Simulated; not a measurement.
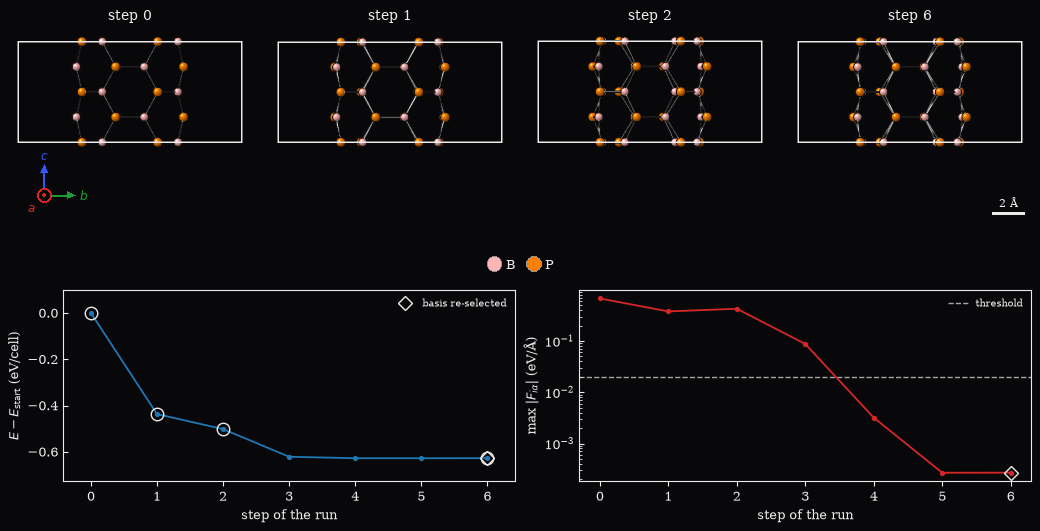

Frames of a relaxation of a wire of composition BP, marked on the history of the run. The picture is a ball-and-stick view of the 2 repeat of the cell, with the vacuum cut short, seen along the a axis.

Case: (4,4) tube.

These are results of an electronic-structure code, DFT PBE, scalar-relativistic, plane waves, PAW, not measurements. Settings: plane-wave cutoff 420 eV; k-point mesh 1 × 1 × 14; occupations gaussian; smearing width 0.05 eV; no spin polarisation; cell relaxed at fixed a, b, alpha, beta, gamma; force threshold 0.02 eV/Å; at most 45 steps.

Describe the path.

Answer. The largest moves relative to the structure's centre, 0.19 Å, are those of P atoms. By element the largest moves are P 0.19 Å, B 0.09 Å. Along the periodic axis the drawn cell goes c 6.428 → 6.419 Å (−0.1 %). Some distances before and after: B–P 1.834 → 1.869 Å, B–P 1.854 → 1.878 Å. Among the angles between lasting bonds that change: B–P–B 117.4° → 111.9°, P–B–P 117.4° → 121.3°, P–B–P 120.1° → 117.4°. After 5 accepted moves (6 points after the start) the energy has fallen by 0.628 eV per cell of the calculation. The largest force component goes from 0.67 to 0.00027 eV/Å. The SCF was repeated once at an unchanged geometry on a basis and grid sized afresh for the cell, which shifted the energy by 0.2 meV per cell of the calculation at most. Cost: 65 s on 4 threads of Arm Neoverse V2, on a shared host, peak memory 1.5 GiB. Energy changes below include the shifts from bases selected anew. From step 0 to 1: P atoms move most (0.11 Å), energy −0.437 eV per cell of the calculation. From step 1 to 2: B atoms move most (0.15 Å), energy −65.0 meV per cell of the calculation. From step 2 to 6: B atoms move most (0.08 Å), energy −0.126 eV per cell of the calculation.
